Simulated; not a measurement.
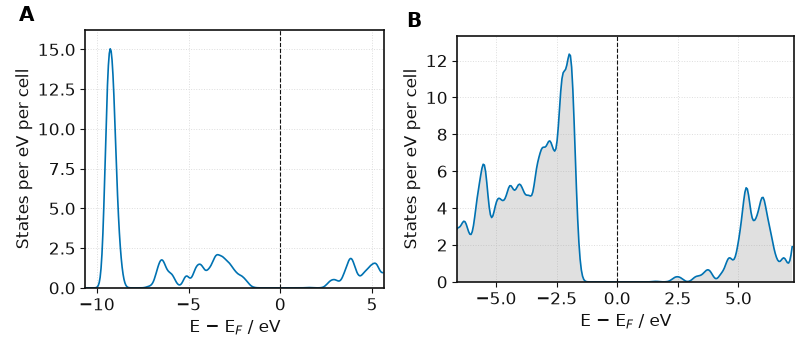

Two computed total densities of states (energies from the Fermi level, put mid-gap where there is a gap; curves built from the levels of the k mesh are broadened by Gaussians of 0.3 to 0.4 eV).

### Match each plot to its system.
1. ZnS, space group I-4m2, 2 atoms in the cell, zincblende type, epitaxial (xy) strain +4.0%; HSE06, the program
2. Ga$_{2}$O$_{3}$, space group R-3c (No. 167), 10 atoms in the cell, corundum type, hydrostatic strain −1.0%; PBE, the program

A is 1 (ZnS: gap 3.0 eV, 2 atoms in the cell); B is 2 (Ga$_{2}$O$_{3}$: gap 3.2 eV, 10 atoms in the cell).

Cost: of two timed runs behind this, the shorter needed 4.3 s of wall time and the longer 24 s, on 2 threads of AMD EPYC 7R13 (Zen 3), plus one NVIDIA H100 GPU for one of the runs. Shared hosts; development build.
